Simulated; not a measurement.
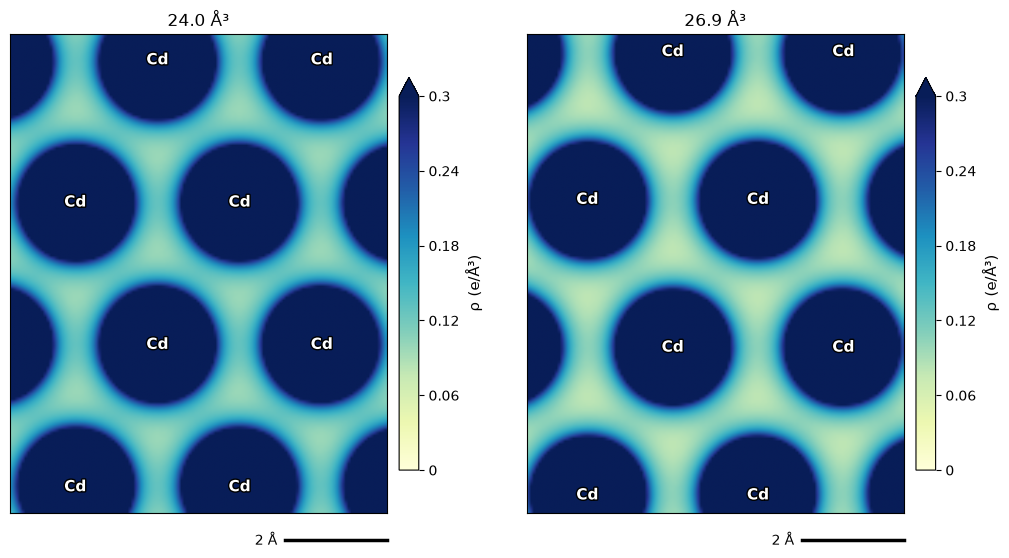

Cd. The valence charge density (pseudo) of cells scaled evenly to different volumes (given per atom above each panel), on the (010) plane of each (indices in the axes of the cell below), at one length scale and on one colour scale.

A generated structure, not necessarily the stable one.

Level of theory: DFT, revPBE, plane waves (420 eV) with PAW, scalar-relativistic.

The largest cell:

```
Cd
1.0
     0.00000    2.37668    2.37668
     2.37668    0.00000    2.37668
     2.37668    2.37668    0.00000
Cd
1
Cartesian
  0.0000 0.0000 0.0000
```

| volume (Å³/atom) | Cd–Cd contact in the plane (Å) | ρ at its midpoint (e/Å³) | pressure (GPa) | 
| --- | --- | --- | --- |
| 23.97 | 3.237 | 0.130 | −0.1 | 
| 24.93 | 3.279 | ? | ? | 
| 26.85 | 3.361 | 0.106 | −2.7 | 

Question: What values belong in the row with question marks?

Answer: Over the known rows ln ρ falls by 1.65 per Å of Cd–Cd distance (the line through the two), which gives 0.121 e/Å³ at 3.279 Å; the calculation gives 0.121 e/Å³. For the pressure, a straight line in volume between the neighbouring rows gives −1.0 GPa; the calculation gives −1.3, lower because pressure rises ever faster on compression.

Run times: 3 timed runs behind this (revPBE equation of state) needed 0.72 to 0.89 s of wall time each, on 2 threads of Intel Xeon 6975P-C (Granite Rapids). The hosts were shared, so the times are rough. The program was a development build.
